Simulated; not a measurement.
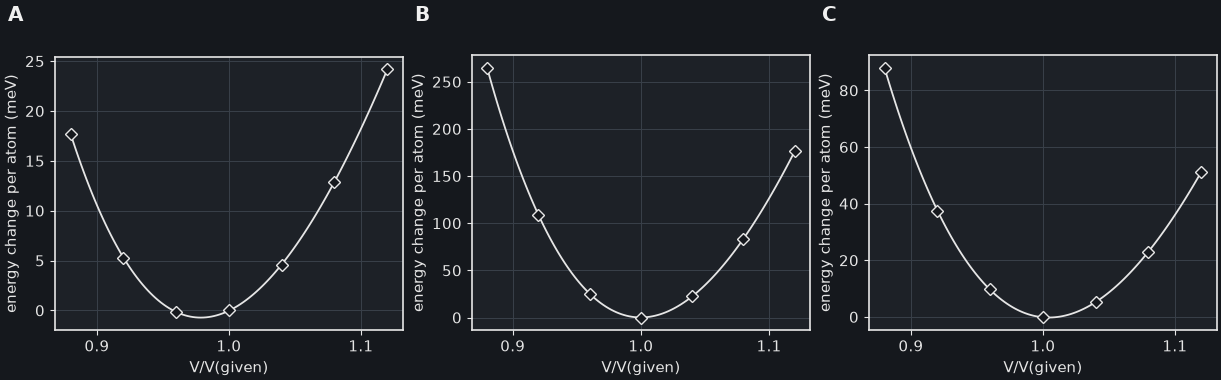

Each panel shows the energy change per atom against V/V(given) for one of these solids: Ca, Pm-3m (No. 221), 41.7 Å³/atom; P, P6_3/mmc (No. 194), 14.5 Å³/atom; W, P6/mmm (No. 191), 16.1 Å³/atom.

Calculation: plane-wave DFT, scalar-relativistic PAW made under PBE with cores redone for the functional, no dispersion; the given relaxed cell is scaled uniformly, energy at zero smearing counts from the unscaled cell, pressure at the given Fermi-Dirac smearing is positive in compression. Level: PBEsol, no spin polarisation.

> Match the panels to the solids.

A is Ca (energy change per atom from −0.14 meV to 24.16 meV, V0 40.84 Å³/atom, B0 11.8 GPa); B is W (energy change per atom from 0 meV to 265 meV, V0 16.06 Å³/atom, B0 296 GPa); C is P (energy change per atom from 0.00 meV to 87.97 meV, V0 14.55 Å³/atom, B0 102 GPa).

Cost: 21 timed runs behind this (PBEsol equation of state) needed 0.44 to 3.8 s of wall time each (median 1 s), on 2 threads of Intel Xeon 6975P-C (Granite Rapids) or Intel Xeon Platinum 8488C (Sapphire Rapids). The hosts were shared, and the program was a development build.
